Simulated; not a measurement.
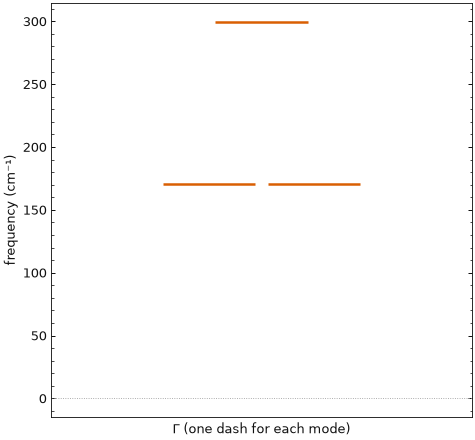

How it was computed, with an electronic-structure code: harmonic phonon frequencies at the zone centre with atoms at rest in the given cell, without the long-range term of polar modes, the three translations left out, imaginary frequencies are negative; plane waves with PAW datasets, Γ-centred k mesh. Level: PBE, no spin polarisation.

| setting | value |
| --- | --- |
| wave cutoff | 420 eV |
| k mesh | 24×24×14 |
| occupations | Fermi–Dirac |
| smearing width | 0.15 eV |
| pressure | 0 GPa |
| phonon method | linear response |

Structure:
```
CELL_PARAMETERS angstrom
2.79261 0.00000 0.00000
-1.39631 2.41848 0.00000
0.00000 0.00000 4.07142
ATOMIC_POSITIONS crystal
Al 0.00000 0.00000 0.00000
Cu 0.33333 0.66667 0.50000
```

Zone-centre optical phonon frequencies (the three acoustic modes are left out) for AlCu, space group P-6m2 (No. 187) (cell built by us, not taken from a database).

No frequency is imaginary, so the structure is stable to these displacements (zone-boundary modes weren't tested here). The highest mode lies at 299.8 cm⁻¹. The optical modes lie at 170.2 (×2), 299.8 cm⁻¹.

Limits of the calculation: metal sensitive to the k mesh.

Run time: the PBE phonon run behind this needed 3.2 min (wall time) on one thread of Arm Neoverse V2, with a peak memory of 1.7 GiB. Command: `dft run input.yaml --threads 1 --pin off --max-ram 3072MiB --backend cpu --events-out ev --progress --plain --runs-dir out`. The host was shared, so the time is rough. The program was a development build.
